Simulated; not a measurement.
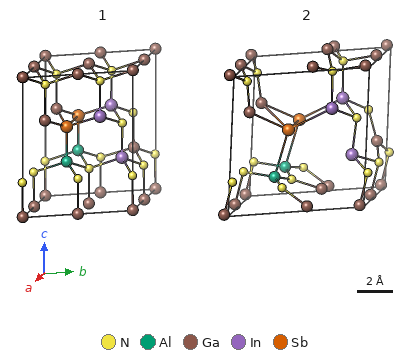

Two geometries of a crystal of Al₂In₃Ga₇Sb₂N₁₀ (a generated structure, set up in P1) (coarse preliminary run), drawn at one scale. One is the start of a relaxation, the other its converged end. The picture is a ball-and-stick view of the cell of the calculation, seen slightly off an axis.

Level of theory: DFT PBE, scalar-relativistic, plane waves, PAW. (plane-wave cutoff 420 eV; k-point mesh 2 × 2 × 2; occupations gaussian; smearing width 0.1 eV; mesh shifted by (0.5, 0.5, 0.5); no spin polarisation; cell and atoms relaxed; force threshold 0.04 eV/Å; at most 50 steps)

Question: Which geometry has the lower energy?

Answer: Structure 2 is the relaxed one. Case: elements placed on the zinc blende lattice at random. The energy falls by 824 meV per atom in 38 accepted moves (43 points after the start). The largest force component goes from 13 to 0.017 eV/Å. The pressure goes from 25.60 to 0.05 GPa. The line search rejected the trial steps at points 4, 34 of the run, counted from 0. At 3 points the geometry stayed and the basis and grid were re-selected for the new cell (energy shift of 19.6 meV per atom at most each time). An N atom moves most relative to the cell: 1.25 Å roughly along [−1 −3 −2]. By element the largest moves are N 1.25 Å, Ga 1.23 Å, Al 1.15 Å, In 0.50 Å, Sb 0.41 Å. The drawn cell changes as follows: a 6.831 → 6.514 Å (−4.7 %), b 6.831 → 8.152 Å (+19.3 %), c 8.367 → 8.374 Å (+0.1 %), α 90.0° → 86.1°, β 90.0° → 89.9°, γ 120.0° → 113.3°; the volume changes by +20.4 %. Some distances before and after: Ga–N 2.102 → 4.742 Å, Ga–N 2.059 → 4.490 Å, Ga–N 2.072 → 4.062 Å, In–N 2.101 → 3.963 Å. Near contacts open, among them: Ga–N (2.06 → 4.49 Å), Ga–N (2.07 → 4.06 Å), Ga–N (2.10 → 4.74 Å), In–N (2.10 → 3.96 Å). Among the angles between lasting bonds that change: Sb–Ga–Sb 111.4° → 68.1°, Ga–Sb–Ga 111.4° → 69.9°, Sb–Ga–Sb 110.6° → 71.3°. The space group stays P1 (No. 1). The run took 5.9 min on 4 threads of Intel(R) Xeon(R) Platinum 8259CL CPU @ 2.50GHz (Skylake/Cascade Lake), on a shared host, peak memory 1.5 GiB.
